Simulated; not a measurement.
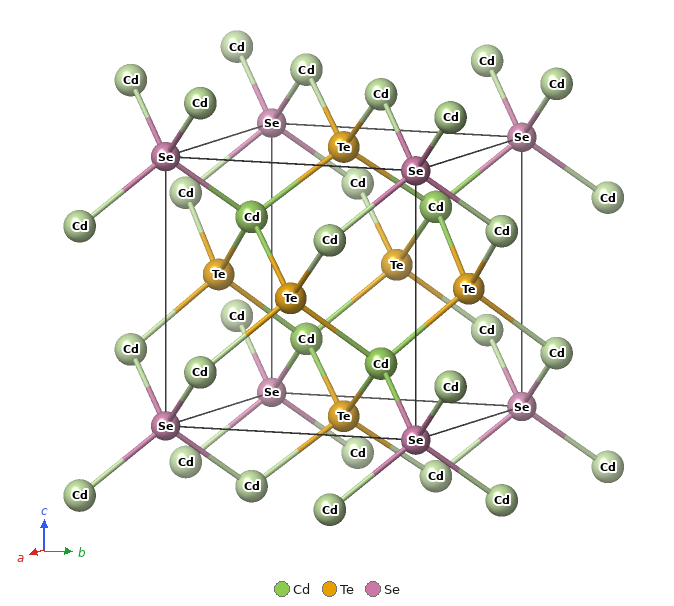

The crystal in a ball-and-stick representation, seen slightly off an axis. The conventional unit cell is drawn as a box. Atoms just outside the outline that bond to atoms inside are added, in fainter colours. Cell: a = 6.52 Å, b = 6.52 Å, c = 6.52 Å, α = 90.00°, β = 90.00°, γ = 90.00°.

Its origin is a structure type filled with these elements by a generator (whether the compound takes this form wasn't checked). Earlier steps of the study, as a rule a relaxation of our own, may have changed the cell and positions, so they can lie some per cent off the listed ones. It was run through an electronic-structure code as a DFT input.

Characterise what is shown.

Answer. It has the composition Cd4Te3Se. Space group P-43m (No. 215), lattice primitive cubic. Atoms per cell: 8 (4 Cd, 3 Te, 1 Se). Around each Cd lie three Te and one Se in a tetrahedral arrangement (about 2.9 Å to Te, 2.7 Å to Se). Te is linked to four Cd in a tetrahedral arrangement at about 2.9 Å. About every Se there are four Cd in a tetrahedral arrangement at about 2.7 Å. The bonds build a three-dimensional framework.

Results below were computed with DFT LDA, scalar-relativistic, plane waves, PAW; the settings were a cutoff energy of 420 eV, k-points on a 6×6×6 grid, Gaussian smearing of 0.02 eV, no spin polarisation.

Classify it as metallic or gapped, with the value.

Answer. A semiconductor at this level, with a gap of 0.22 eV, direct.

What does a Bader analysis give?

Answer. Cd +0.50 e; Te -0.45 e; Se -0.65 e.

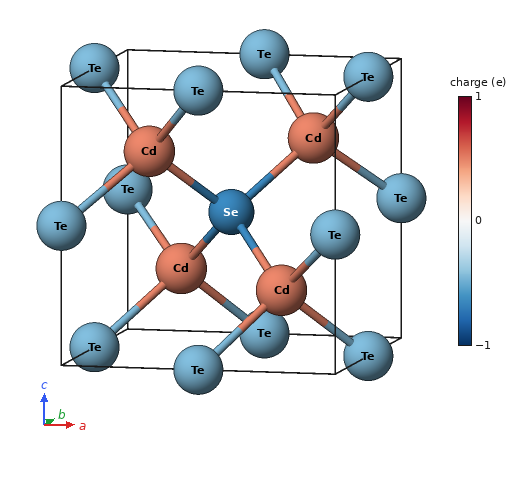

The atoms coloured by those charges. The run's cell of 8 atoms is drawn, so axes and origin can differ from the first picture.

Does the calculation find this structure at rest?

Answer. No. The largest force is 0.02 eV/Å. The pressure is -3.7 GPa, so the cell would contract.

A run of the LDA single point behind this (8 atoms in its input) took 39 s of wall time on 4 threads of Intel Xeon 6975P-C (Granite Rapids), with a peak memory of 1.7 GiB. The command was `dft run input.yaml --threads 4 --pin off --max-ram 8192MiB --backend cpu --events-out ev --progress --plain --runs-dir out`. The host was shared, and the program was a development build.
